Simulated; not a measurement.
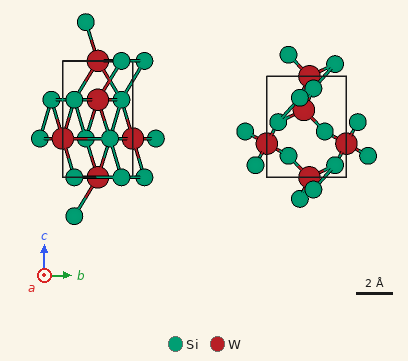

Two geometries of a crystal of Si$_{2}$W (built on the quartz_152 type) (coarse preliminary run), drawn at one scale. One is the start of a relaxation, the other its converged end. A ball-and-stick model of the cell of the calculation, seen along the a axis.

These are results of DFT PBE, scalar-relativistic, plane waves, PAW, not measurements. Settings: plane-wave cutoff 420 eV; k-point mesh 6 × 6 × 4; occupations gaussian; smearing width 0.1 eV; no spin polarisation; cell and atoms relaxed; force threshold 0.04 eV/Å; at most 70 steps.

**Which geometry has the lower energy?**

The left one is the relaxed one. Case: quartz type (P3_121, No. 152). Over 12 accepted moves (13 points after the start) the energy falls by 9885 meV per atom. The largest force component goes from 13 to 0.011 eV/Å. Pressure: 208.64 GPa at the start and 0.00 GPa at the end. The SCF was repeated once at an unchanged geometry on a basis and grid sized afresh for the cell, which shifted the energy by 0.9 meV per atom at most. The largest moves relative to the cell, 1.53 Å, are those of Si atoms. Largest moves by element: Si 1.53 Å, W 0.16 Å. The drawn cell changes as follows: a = b 5.242 → 4.616 Å (−11.9 %), c 5.767 → 6.641 Å (+15.2 %); the volume changes by −10.7 %. Among the contacts that change: Si–W 4.496 → 2.653 Å, Si–Si 2.779 → 4.617 Å, Si–Si 2.820 → 4.569 Å, Si–Si 2.784 → 4.178 Å. New near contacts form: Si–W (3.76 → 2.69 Å), Si–W (3.85 → 2.59 Å), Si–W (4.50 → 2.65 Å). Among the angles between lasting bonds that change: W–Si–W 144.0° → 75.2°, Si–W–Si 110.9° → 59.1°, Si–W–Si 108.3° → 126.1°. The space group (tolerance 0.01 Å) goes from P3_121 (No. 152) to P6_422 (No. 181). The run took 3.8 min on 1 thread of Arm Neoverse V2, on a shared host, peak memory 0.41 GiB.
